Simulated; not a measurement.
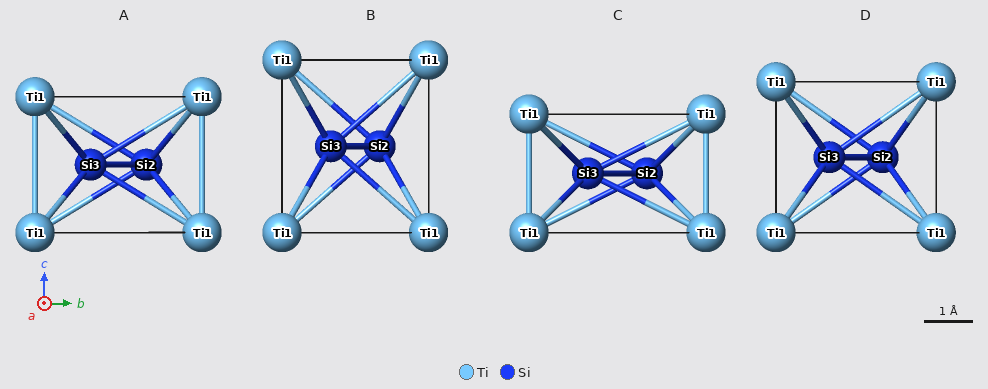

4 geometries from one relaxation of solid TiSi2 (a generated structure, set up in P6/mmm), in shuffled order. A ball-and-stick model of the cell of the calculation, reduced to other axes, seen along the a axis. Lengths and directions refer to the drawn axes.

The start is a swapped structure.

Method: DFT, PAW plane waves, LDA. (plane-wave cutoff 420 eV; k-point mesh 8 × 8 × 7; occupations gaussian; smearing width 0.0253 eV; no spin polarisation; cell and atoms relaxed; force threshold 0.03 eV/Å; at most 60 steps)

### Order the frames from highest to lowest energy.

B, D, A, C. They are steps 0, 3, 8, 20, at +1.719 eV per cell of the calculation, +0.703 eV per cell of the calculation, +0.508 eV per cell of the calculation relative to the last. The atoms keep their places relative to the cell (all moves are under 0.005 Å). The drawn cell changes as follows: a = b 3.577 → 4.321 Å (+20.8 %), c 3.647 → 2.503 Å (−31.4 %); the volume changes by +0.1 %. Among the contacts that change: Ti1–Ti1 3.647 → 2.503 Å, Si2–Si2 3.647 → 2.503 Å, Si2–Si3 2.065 → 2.494 Å, Ti1–Si2 2.755 → 2.791 Å. The space group stays P6/mmm (No. 191). The energy falls by 1.719 eV per cell of the calculation in 16 accepted moves (20 points after the start). All forces vanish by symmetry, so only the cell relaxes. The pressure goes from 23.19 to 0.01 GPa. The line search rejected the trial steps at points 5, 11 of the run, counted from 0. The SCF was repeated twice at an unchanged geometry on a basis and grid sized afresh for the cell, which shifted the energy by 72.4 meV per cell of the calculation at most. The run took 48 s on 2 threads of Arm Neoverse N1, with other jobs on the host, peak memory 0.39 GiB.
